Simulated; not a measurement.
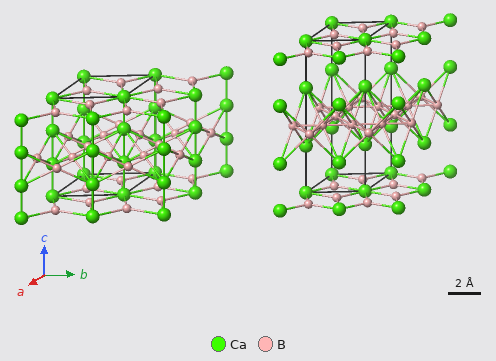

Two geometries of solid Ca₃B₅ (a generated structure, set up in P-62m) (coarse preliminary run), drawn at one scale. One is the start of a relaxation, the other its converged end. A ball-and-stick model of the cell of the calculation, repeated 2 × 2 × 1 with one cell outlined, seen slightly off an axis.

Theory: DFT PBE, scalar-relativistic, plane waves, PAW. (plane-wave cutoff 420 eV; k-point mesh 6 × 6 × 4; occupations gaussian; smearing width 0.1 eV; no spin polarisation; cell and atoms relaxed; force threshold 0.04 eV/Å; at most 70 steps)

Which of the two is the end point?

Answer. The right one is the relaxed one. The largest moves relative to the cell, 0.21 Å, are those of Ca atoms. Largest moves by element: Ca 0.21 Å, B 0.01 Å. The volume changes by +6.5 %, with a = b 4.567 → 3.788 Å (−17.1 %), c 6.641 → 10.277 Å (+54.8 %). Near-neighbour distances that change, for instance: Ca–Ca 2.267 → 3.928 Å, Ca–Ca 2.187 → 3.174 Å, B–B 2.637 → 2.187 Å, B–Ca 2.637 → 2.187 Å. Near contacts open, among them: Ca–Ca (2.19 → 3.17 Å), Ca–Ca (2.27 → 3.93 Å). Among the angles between lasting bonds that change: B–Ca–B 127.2° → 87.9°, Ca–B–Ca 127.2° → 87.9°, B–Ca–B 101.9° → 73.9°. Within 0.06 Å the space group is P6/mmm at the start and P6/mmm at the end; at a tighter tolerance it can be lower. The energy falls by 1271 meV per atom in 14 accepted moves (17 points after the start). Largest force component: 0.36 eV/Å at the start, 0.018 eV/Å at the end. The pressure goes from 4.68 to 0.01 GPa. The SCF was repeated 3 times at an unchanged geometry on a basis and grid sized afresh for the cell, which shifted the energy by 51.1 meV per atom at most. The run took 2.3 min on 1 thread of AMD EPYC 7B13 (Zen 3) (shared host), peak memory 0.42 GiB.
